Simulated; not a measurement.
**Single-point calculation, with input and output: Mo (part 2 of 2)**

The same run, continued: Mo (P1, 8 atoms in the cell); DFT, PBE, plane waves, PAW, Ueff = 2.44 eV on Mo d, spin-polarised; cutoff 420 eV, 3×3×3 k-mesh, Gaussian smearing of 0.0437 eV, collinear spins. The structure is a deliberately distorted cell. The settings are looser than a standard set-up, so the numbers are not reference values.

Geometry of the input (Å; fractional positions):
```
-3.2176  3.1396  3.1639
3.1873  -3.1507  3.1447
3.1620  3.0951  -3.1750
Mo 0.9944  0.9936  0.0010
Mo 0.0297  0.0147  0.5101
Mo 0.0080  0.4879  0.9874
Mo 0.9855  0.4997  0.4882
Mo 0.5147  0.9890  0.0005
Mo 0.4993  0.9923  0.5041
Mo 0.5028  0.4921  0.9931
Mo 0.5009  0.5079  0.4976
```

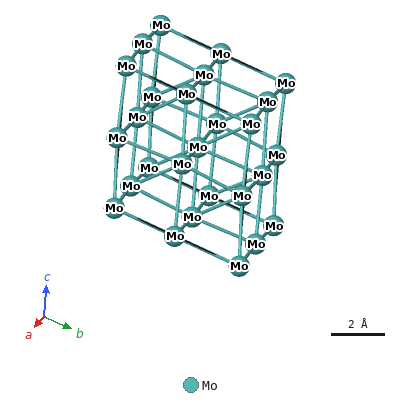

Fig. 1: The structure (ball-and-stick view of the cell of the calculation, set on other vectors, seen slightly off an axis).

**Output, continued**
```
Per-site moments (μB) at R_I (Å): [(-2.541761054685648e-5, 1.0838682832381423), (3.111401672910763e-5, 1.0640397538680173), (2.5745347897598084e-5, 1.105107402749549), (-3.163155347248416e-5, 1.0938718445734106), (3.094635108013828e-5, 1.0838682832381423), (-2.5933591171735304e-5, 1.0875544101773635), (-2.9193900561586685e-5, 1.0640397538680173), (2.661678358391664e-5, 1.0904668424992507)]
Free energy (F): -39626.970125 eV
Harris-Foulkes:  -39626.970125 eV  (|F-HF|=1.67e-10)
Internal energy: -39626.965766 eV  (E = F + TS)
E sigma→0 (E₀):  -39626.967945 eV
Entropy (-TS):   -0.004359 eV (-0.545 meV/atom)
Fermi energy:    20.741582 eV
--- Per-component energies (eV) ---
  E_band       = -453.280053
  E_kinetic    = 3533.687096
  E_local      = -6298.375528  (includes V_loc(G=0)·N_el)
  E_nonlocal   = 1144.083855
  E_hartree    = 2089.865197
  E_xc         = -1469.880274
  E_vxc        = -1834.735840  (∫ρ·V_xc dr)
  E_hubbard    = 20.855270  (on-site DFT+U / exact-exchange correction)
  E_vhub       = -24.639728  (the Hubbard potential's part of the band-sum identity)
  E_paw        = -25611.167705  (= ΣΔE_a)
  E_vpaw       = -1153.030636  (= ΣTr[D̂ρ^β])
  E_aug_tail   = 0.000344  (compensation charges beyond the density's cutoff)
  E_ewald      = -13036.034022
  E_smearing   = -0.004359  (= −TS)
  E_closure    = 0.000000  (closes the sum)
  Σ components = -39626.970125   (vs F -39626.970125, Δ=0.00e0)
--- Forces (eV/Å), atoms counted from 1 ---
  atom   1  Mo    -0.32908594     0.34312510     1.02296902
  atom   2  Mo    -0.40802660    -0.53344781    -1.44939196
  atom   3  Mo     0.85684165    -0.36591379    -0.25031514
  atom   4  Mo    -0.22497740     1.04436017     0.11020155
  atom   5  Mo     0.89109070    -0.57046542    -0.34566433
  atom   6  Mo    -0.35878476    -0.44653503     0.74082264
  atom   7  Mo     0.48455014    -0.14002221     0.35723702
  atom   8  Mo    -0.91160666     0.66889893    -0.18585943
  max |Σ_I F_I| component: 1.13e-6 eV/Å
--- Stress (GPa, compression-positive) ---
       -3.759094      -0.656650       1.228867
       -0.656650       2.264585       0.523687
        1.228867       0.523687      -2.226188
  P = ⅓ Tr σ = -1.2402 GPa (-12.402 kbar)
--- Band table (eV; the first three rows and the last of 28) ---
  k-point 0 ↑: bands = ["-40.0160", "-39.8976", "-39.8894", "-39.8560", "-39.8319", "-39.8228", "-39.8019", "-39.6324", "-14.6572", "-14.6516", "-14.6453", "-14.6135", "-14.5492", "-14.5280", "-14.3512", "-14.2587", "-14.1419", "-13.9484", "-13.9136", "-13.8590", "-13.8123", "-13.7479", "-13.7259", "-13.5742", "-13.4924", "-13.4677", "-13.4388", "-13.4264", "-13.3990", "-13.3677", "-13.3498", "-13.3312", "14.7538", "15.4869", "15.5305", "15.7063", "15.7895", "15.8604", "15.8776", "15.9587", "16.0485", "17.1861", "17.3196", "17.4434", "17.5509", "17.7599", "17.9795", "18.9080", "19.1296", "19.7608", "19.8497", "20.1496", "20.2325", "20.5144", "20.5897", "20.7013", "21.4155", "21.8529", "21.9312", "22.1763", "22.2965", "22.4157", "22.5670", "22.6758", "22.7856", "23.2412", "23.2728", "23.4033", "23.5246"]
  k-point 1 ↑: bands = ["-39.9589", "-39.9415", "-39.9185", "-39.9074", "-39.7613", "-39.7476", "-39.7300", "-39.7096", "-14.4975", "-14.4760", "-14.4664", "-14.4532", "-14.3743", "-14.3583", "-14.3137", "-14.2898", "-14.2678", "-14.2527", "-14.1811", "-14.1373", "-13.6811", "-13.6551", "-13.6260", "-13.6042", "-13.5593", "-13.5436", "-13.5162", "-13.5019", "-13.4744", "-13.4704", "-13.4232", "-13.4077", "16.1081", "16.1121", "16.5950", "16.7025", "16.9095", "16.9827", "17.0984", "17.1451", "17.4616", "17.5017", "17.6139", "17.6405", "17.7661", "17.8490", "17.9766", "18.0124", "18.0303", "18.1289", "18.2530", "18.3244", "18.3969", "18.5046", "18.6150", "18.6608", "21.9309", "22.1199", "22.1885", "22.3123", "22.4248", "22.5697", "22.6165", "22.7623", "22.8495", "22.9305", "23.0571", "23.1528", "23.2366"]
  k-point 2 ↑: bands = ["-40.0200", "-39.9110", "-39.8956", "-39.8489", "-39.8360", "-39.8132", "-39.8007", "-39.6294", "-14.6909", "-14.6652", "-14.6530", "-14.6406", "-14.5323", "-14.5268", "-14.4021", "-14.2513", "-14.0946", "-13.9352", "-13.9115", "-13.8862", "-13.8184", "-13.7407", "-13.7124", "-13.6014", "-13.4910", "-13.4772", "-13.4413", "-13.4008", "-13.3959", "-13.3434", "-13.3267", "-13.2873", "14.7463", "15.4868", "15.5233", "15.7127", "15.7757", "15.8058", "15.8462", "15.9344", "16.0581", "17.1816", "17.2512", "17.3865", "17.5104", "17.7723", "17.9409", "18.7703", "19.0857", "19.7980", "19.8813", "20.1843", "20.3000", "20.4481", "20.5563", "20.6629", "21.6314", "21.7364", "21.9195", "22.2290", "22.3279", "22.4961", "22.6126", "22.7040", "22.8192", "23.2126", "23.3478", "23.4872", "23.5375"]
  k-point 13 ↓: bands = ["-39.9061", "-39.8898", "-39.8673", "-39.8055", "-39.7904", "-39.7749", "-39.7500", "-39.7386", "-14.4386", "-14.3595", "-14.3281", "-14.3091", "-14.2729", "-14.2577", "-14.2076", "-14.1111", "-14.0703", "-14.0263", "-13.9906", "-13.9209", "-13.9016", "-13.8570", "-13.8329", "-13.8069", "-13.7580", "-13.7253", "-13.6754", "-13.6518", "-13.6222", "-13.6004", "-13.5808", "-13.5444", "16.5623", "16.6181", "16.9472", "16.9790", "17.0349", "17.1091", "17.1793", "17.2617", "17.4105", "17.5119", "17.6471", "17.7847", "17.9065", "18.2149", "18.4793", "18.6105", "18.7369", "18.8925", "19.1363", "19.2380", "19.4271", "19.6942", "20.0188", "20.1312", "20.2193", "20.2679", "20.4494", "20.5549", "20.7464", "20.9688", "21.5667", "21.7918", "22.4507", "22.8445", "23.0167", "23.1358", "23.3241"]
Occupation matrices written to [file]
```

**File v_z.tsv**
```
# z_ang	v_es[eV]	v_tot_up[eV]	v_tot_dn[eV]
# format = dft-planar-average/11
# xc	pbe
# density_cutoff_ev	1680
# datasets	Mo=:simpson_from_first_knot:soft
# lattice	-3.217628000	3.139560000	3.163872000
# lattice	3.187331000	-3.150675000	3.144690000
# lattice	3.162047000	3.095094000	-3.174986000
# sites	8
# site	42	-0.029342727	-0.005406983	6.267277482
# site	42	1.564316211	1.625758458	-1.479231140
# site	42	4.651582011	1.544129146	-1.575615999
# site	42	-0.034653364	3.030788699	3.139155066
# site	42	1.497903577	-1.498502322	4.736835118
# site	42	3.150265022	0.001541353	3.099547459
# site	42	3.090951272	3.102032883	-0.015069439
# site	42	1.580901749	1.512406615	1.601958294
0.000000	-2.219446e0	-1.770492e1	-1.770492e1
0.136149	-1.530659e0	-1.688516e1	-1.688516e1
0.272299	1.125307e-1	-1.491881e1	-1.491881e1
0.408448	2.565262e0	-1.195589e1	-1.195589e1
0.544598	5.607480e0	-8.248576e0	-8.248576e0
0.680747	8.948487e0	-4.152649e0	-4.152650e0
0.816897	1.223678e1	-1.122330e-1	-1.122339e-1
0.953046	1.510075e1	3.403239e0	3.403238e0
1.089196	1.723028e1	6.008446e0	6.008445e0
1.225345	1.846770e1	7.514688e0	7.514687e0
1.361495	1.881536e1	7.935764e0	7.935763e0
1.497644	1.830313e1	7.314673e0	7.314672e0
1.633794	1.690004e1	5.606887e0	5.606886e0
1.769943	1.462582e1	2.824472e0	2.824472e0
1.906093	1.166818e1	-8.066214e-1	-8.066214e-1
2.042242	8.352575e0	-4.879931e0	-4.879930e0
2.178391	5.050014e0	-8.926231e0	-8.926231e0
2.314541	2.102004e0	-1.251544e1	-1.251544e1
2.450690	-2.134303e-1	-1.530983e1	-1.530983e1
2.586840	-1.689895e0	-1.707609e1	-1.707609e1
2.722989	-2.197673e0	-1.768192e1	-1.768192e1
2.859139	-1.692560e0	-1.708656e1	-1.708656e1
2.995288	-2.203826e-1	-1.533303e1	-1.533302e1
3.131438	2.087746e0	-1.255540e1	-1.255540e1
3.267587	5.023916e0	-8.989755e0	-8.989755e0
3.403737	8.308214e0	-4.976477e0	-4.976477e0
3.539886	1.159626e1	-9.486335e-1	-9.486332e-1
3.676036	1.451341e1	2.620760e0	2.620760e0
3.812185	1.672948e1	5.323576e0	5.323577e0
3.948335	1.805085e1	6.930335e0	6.930337e0
4.084484	1.843771e1	7.400043e0	7.400045e0
4.220634	1.789510e1	6.740626e0	6.740627e0
4.356783	1.641151e1	4.934163e0	4.934163e0
4.492932	1.404836e1	2.048788e0	2.048788e0
4.629082	1.103047e1	-1.645530e0	-1.645531e0
4.765231	7.705600e0	-5.717268e0	-5.717268e0
4.901381	4.449527e0	-9.691408e0	-9.691408e0
5.037530	1.597742e0	-1.314773e1	-1.314773e1
5.173680	-5.816642e-1	-1.576394e1	-1.576394e1
5.309829	-1.893136e0	-1.732198e1	-1.732198e1
```

**Summary**

```json
{"quantity": "outcome", "value": "converged"}
{"quantity": "space group (tolerance 0.01 Å)", "value": "P1 (1)"}
{"quantity": "electrons treated", "value": "112"}
{"quantity": "free energy", "value": "−39626.9701 eV"}
{"quantity": "Fermi energy", "value": "20.742 eV"}
{"quantity": "net moment of the cell", "value": "0.00 μB"}
{"quantity": "integrated absolute moment", "value": "0.00 μB"}
{"quantity": "pressure", "value": "−1.24 GPa"}
{"quantity": "largest force (length of the vector)", "value": "1.597 eV/Å"}
{"quantity": "hardware", "value": "1 thread of an x86-64 CPU, shared host"}
{"quantity": "wall time", "value": "41 s"}
{"quantity": "peak memory", "value": "0.58 GiB"}
```

**Notes**

Settings noted for this run: kpoints.mp_grid.grid set to [3, 3, 3] (from [4, 4, 4]). These settings are looser than, or depart from, a standard set-up, so the numbers are not reference values for this system. Warnings of the run: starting moments were lost or changed.
